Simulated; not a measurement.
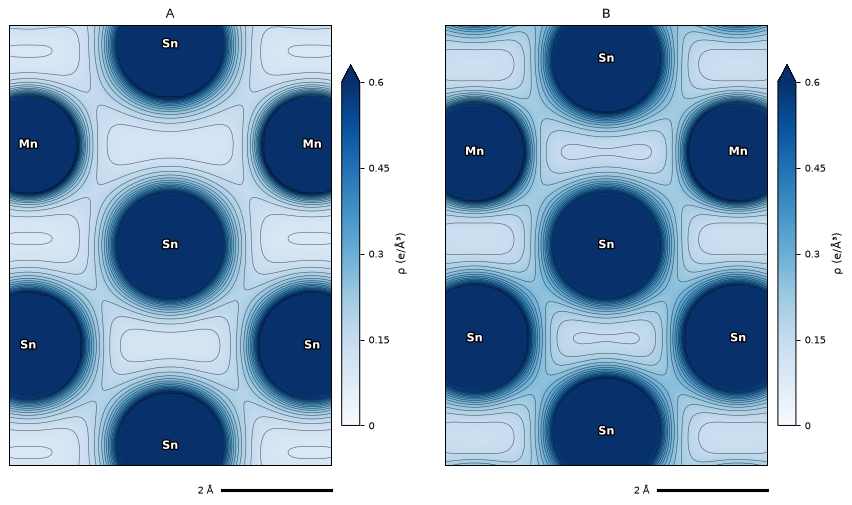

MnSn$_{3}$. The valence charge density (pseudo) of two cells that differ in size, on the (11̄0) plane of each (indices in the axes of the calculation cell), at one length scale and on one colour scale; one has 19.7 and the other 24.7 Å³ an atom.

Space group Fm-3m; started from the BiF3 (D0_3) prototype, which need not be the ambient phase; spin-polarised.

Theory: DFT PBE, scalar-relativistic, plane waves, PAW.

The density is the valence pseudo-density of a PAW calculation; it isn't the true density close to the nuclei.

**Which panel shows the smaller cell, and what does the compression change?**

Panel B is the smaller cell, by 20 % in volume. From the larger cell to the smaller, the shortest Sn–Sn contact goes from 3.18 to 2.95 Å, and the density at its midpoint from 0.18 to 0.25 e/Å³; Mn–Sn goes from 3.18 to 2.95 Å, and the density at its midpoint from 0.16 to 0.23 e/Å³; the pressure goes from 0.0 to 18 GPa; the largest moment (Mn) goes from 4.1 to 3.4 μB.

Of two timed runs behind this (PBE single point; inputs of 4 atoms), the shorter took 43 s of wall time and the longer 48 s, on one thread of Arm Neoverse V1 or Intel Xeon at 2.5 GHz (Skylake/Cascade Lake). The hosts were shared with other jobs. The program was a development build.
